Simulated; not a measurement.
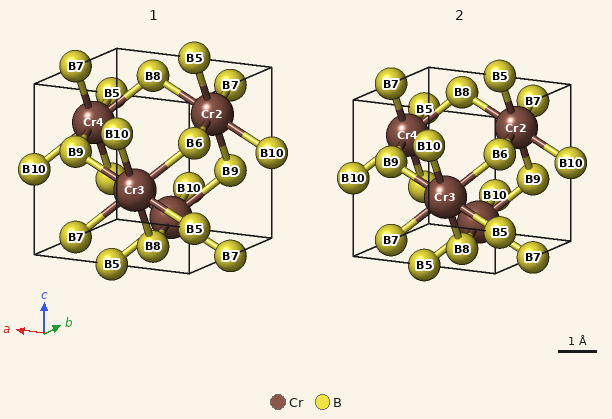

Two geometries of crystalline Cr2B3 (a generated structure, set up in Pn-3m) (coarse preliminary run), drawn at one scale. One is the start of a relaxation, the other its converged end. The picture is a ball-and-stick view of the cell of the calculation, seen from a free direction.

Level of theory: DFT PBE, scalar-relativistic, plane waves, PAW. Settings: plane-wave cutoff 420 eV; k-point mesh 4 × 4 × 4; occupations gaussian; smearing width 0.1 eV; collinear spin; cell and atoms relaxed; force threshold 0.04 eV/Å; at most 70 steps.

### Which geometry has the lower energy?

Structure 1 is the relaxed one. No atom moves by more than 0.005 Å relative to the cell. The volume changes by +30.1 %, with a = b = c 4.321 → 4.716 Å (+9.2 %). Near-neighbour distances that change, for instance: B–Cr 1.871 → 2.042 Å. The space group stays Pn-3m (No. 224). The energy falls by 443 meV per atom in 5 accepted moves (7 points after the start). All forces vanish by symmetry, so only the cell relaxes. Pressure: 72.96 GPa at the start and 0.19 GPa at the end. At 2 points the geometry stayed and the basis and grid were re-selected for the new cell (energy shift of 12.3 meV per atom at most each time). The run took 2.2 min on 1 thread of Intel(R) Xeon(R) Processor @ 2.50GHz (Skylake/Cascade Lake), with other jobs on the host, peak memory 0.46 GiB.
